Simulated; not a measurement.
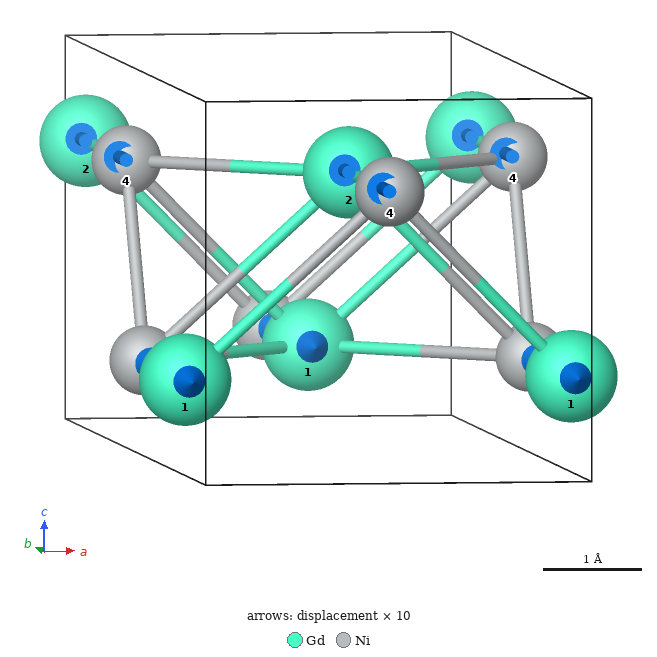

This is a relaxation of a crystal of GdNi (a generated structure, set up in Cmcm). The starting structure is drawn; blue arrows show the displacements (the part carried along by the change of the cell is left out), magnified 10 times.

A ball-and-stick model of the conventional cell (2 times the calculation's cell), seen from a free direction. Lengths and directions refer to the drawn axes.

Method: DFT PBEsol, scalar-relativistic, plane waves, PAW.

Input file:
```yaml
crystal:
  lattice:
    - [1.99969764, -5.28427251, 0.0]
    - [1.99969764, 5.28427251, 0.0]
    - [0.0, 0.0, 3.94084526]
  atoms:
    - { symbol: Gd, position: [0.85475, 0.14525, 0.25], spin: 7.72 }
    - { symbol: Gd, position: [0.14525, 0.85475, 0.75], spin: 7.72 }
    - { symbol: Ni, position: [0.564, 0.436, 0.25] }
    - { symbol: Ni, position: [0.436, 0.564, 0.75] }
basis:
  ecutwfc: 420
kpoints:
  mp_grid: { grid: [8, 8, 8] }
hamiltonian:
  xc: pbesol
scf:
  occupations: { method: gaussian, width: 0.05 }
  lower_state_search: "off"
output:
  forces: true
  stress: true
  eigenvalues: true
  populations: true
  hubbard: { sites: [{ species: Gd, l: f }] }
  write_density: true
  write_potential: true
  elf: true
  volumetric_format: npy
magnetization:
  spin_polarized: true
relax:
  adjacent_minimum: "off"
  f_tol: 0.005
  max_steps: 80
  cell: { stress_tol: 0.05 }
```

Run as
```bash
dft run input.yaml --threads 8 --pin off --max-ram 14336MiB --backend cpu --events-out ev --progress --plain --runs-dir out
```

Q: What happened in the run?

A: The largest moves relative to the cell, 0.079 Å, are those of Ni3 and Ni4. Ni3 goes along −b. By element the largest moves are Ni 0.079 Å, Gd 0.060 Å. The volume changes by −6.4 %, with a 3.999 → 3.692 Å (−7.7 %), b 10.569 → 10.087 Å (−4.6 %), c 3.941 → 4.187 Å (+6.3 %). Near-neighbour distances that change, for instance: Gd1–Ni3 2.982 → 2.818 Å, Gd1–Ni3 (another image) 3.073 → 2.914 Å, Ni3–Ni4 2.390 → 2.546 Å, Gd1–Gd2 3.648 → 3.505 Å. The space group stays Cmcm (No. 63). Over 9 accepted moves (13 points after the start) the energy falls by 0.177 eV per cell of the calculation. The largest force component goes from 0.49 to 0.0016 eV/Å. The pressure goes from −4.15 to 0.00 GPa. The line search rejected the trial steps at points 6, 11 of the run, counted from 0. The SCF was repeated twice at an unchanged geometry on a basis and grid sized afresh for the cell, which shifted the energy by 0.3 meV per cell of the calculation at most.

Time and hardware: the PBEsol cell relaxation behind this (4 atoms in its input) needed 2.3 min on 8 threads of Arm Neoverse V2, with a peak memory of 1 GiB. The host was shared, so the time is rough. The program was a development build.
